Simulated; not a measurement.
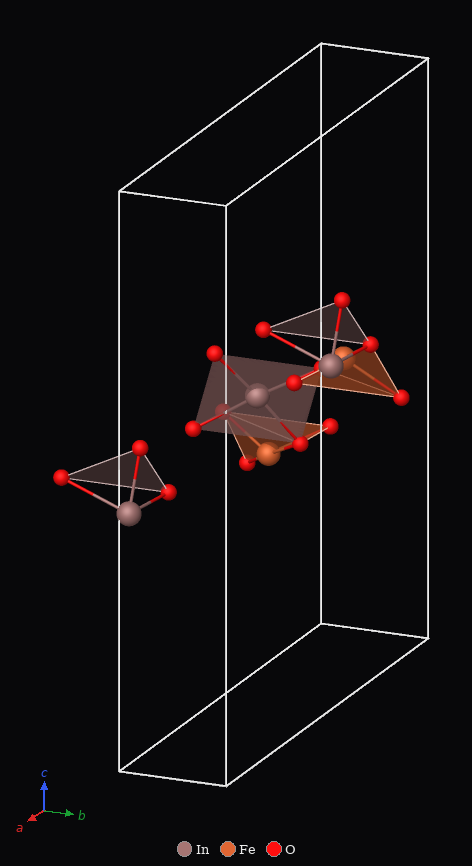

An orthographic polyhedral view of the structure, from a general direction. One simulation cell is framed, with atoms on its boundary repeated. Some atoms of the next cells are drawn as well.

Describe this structure.

The material is InFeO₃. In the cell are 2 In, 2 Fe, 6 O, which makes 2 formula units. Each Fe atom is coordinated by four O. The contacts within bonding distance build InFeO3 layers parallel to (001).

The picture shows a slab cut from a bulk structure, with the atoms shaken; the geometry isn't optimised. The program was used for an electronic-structure calculation on it.

At this level of theory the cell isn't at rest (forces up to 3.6 eV/Å), so its distances can differ from those at equilibrium, the more so the softer the solid.

The run behind this (10 atoms in its input) took 47 s (wall time) on 4 threads (processor not recorded). The program was a development build.
